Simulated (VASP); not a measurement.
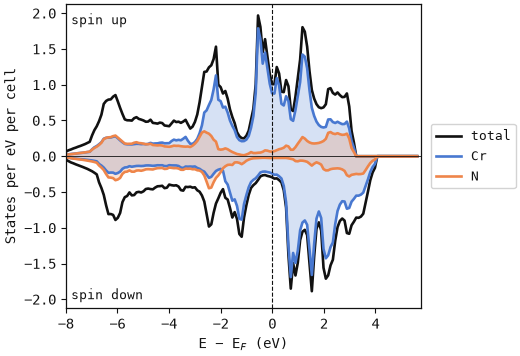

Density of states. Energies are counted from the Fermi level. The partial curves are projected inside the PAW spheres; the rest of the total lies in parts that aren't drawn and between the spheres. Spin-down states are drawn negative.

System: CsCl-type CrN, space group Pm-3m, 2 atoms in the cell.

```cif
data_structure
_symmetry_space_group_name_H-M 'Pm-3m'
_symmetry_Int_Tables_number 221
_cell_length_a 2.6065
_cell_length_b 2.6065
_cell_length_c 2.6065
_cell_angle_alpha 90.000
_cell_angle_beta 90.000
_cell_angle_gamma 90.000
_cell_volume 17.71
loop_
_atom_site_label
_atom_site_type_symbol
_atom_site_symmetry_multiplicity
_atom_site_Wyckoff_symbol
_atom_site_fract_x
_atom_site_fract_y
_atom_site_fract_z
_atom_site_occupancy
Cr1 Cr 1 a 0.00000 0.00000 0.00000 1
N1 N 1 b 0.50000 0.50000 0.50000 1
```

Level of theory: PBEsol, VASP PAW PBE potentials, release 64 (Cr_pv, N), collinear spin, ferromagnetic start, no spin-orbit coupling, 10×10×10 k mesh in the self-consistent step, 520 eV cutoff, Gaussian smearing of 0.02 eV; code VASP 6.6.1.

Question: What is the density of states at the Fermi level?

Answer: It is a metal. The density of states at the Fermi level is about 1.5 per eV and cell (mean within 0.25 eV), or 0.73 per atom.

Question: What do the unequal spin channels mean for the moment?

Answer: The two spin channels differ: the cell has a net moment of 1.1 μB, with spin up in the majority.

Question: How spin-polarised are the states at the Fermi level?

Answer: At the Fermi level spin up gives about 1.2 and spin down about 0.29 states per eV, a polarisation (up − down)/(up + down) of about 0.6.

Question: Which states dominate at the Fermi level?

Answer: By projected weight, the states within 0.3 eV of the Fermi level are Cr almost alone (inside the spheres).

The density of states was taken on a 15×15×15 mesh with the tetrahedron method. The run ends ferromagnetic, with 1.07 μB a cell. The cell as given lies far from equilibrium. The potentials were made for another functional. The magnetic state is the one that this start led to; another may lie lower. The cell was built from a pattern and not relaxed, so its bond lengths can be off.

Cost: the VASP run behind this (2 atoms in its input) took 96 s (wall time) on one MPI rank of AMD EPYC 7571. The command was `mpirun -np 1 vasp_std > vasp.out`. The host was shared with other jobs.
